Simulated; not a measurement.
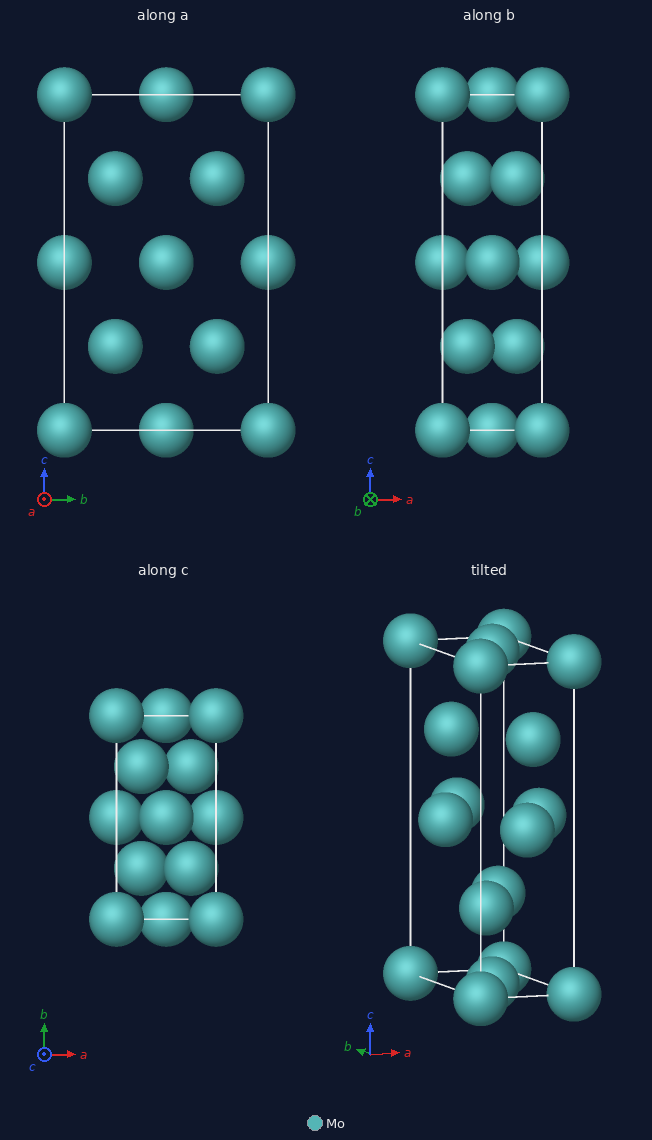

Drawn in the spheres-only manner and seen along the a axis, along the b axis, along the c axis and slightly off an axis. The outline marks the conventional unit cell.

Lattice parameters: a = 2.499 Å, b = 5.117 Å, c = 8.431 Å, α = 90.00°, β = 90.00°, γ = 90.00°.

Transcribe the picture into a table of Wyckoff sites.

Answer. Space group Fddd:1 (No. 70).
| atom | site | x | y | z |
| --- | --- | --- | --- | --- |
| Mo | 8a | 0.2500 | 0.7500 | 0.7500 |

Its origin is a structure type filled with this element by a generator (whether the element takes this form wasn't checked). Earlier steps of the study may have refined or changed the cell and positions. It went into a calculation with the program.

At this level of theory the cell isn't at rest (compressed, at 45 GPa), so its distances can differ from those at equilibrium, the more so the softer the solid.

Timing: the run behind this (2 atoms in its input) took 5.7 s of wall time on 2 threads (processor not recorded). The program was a development build.
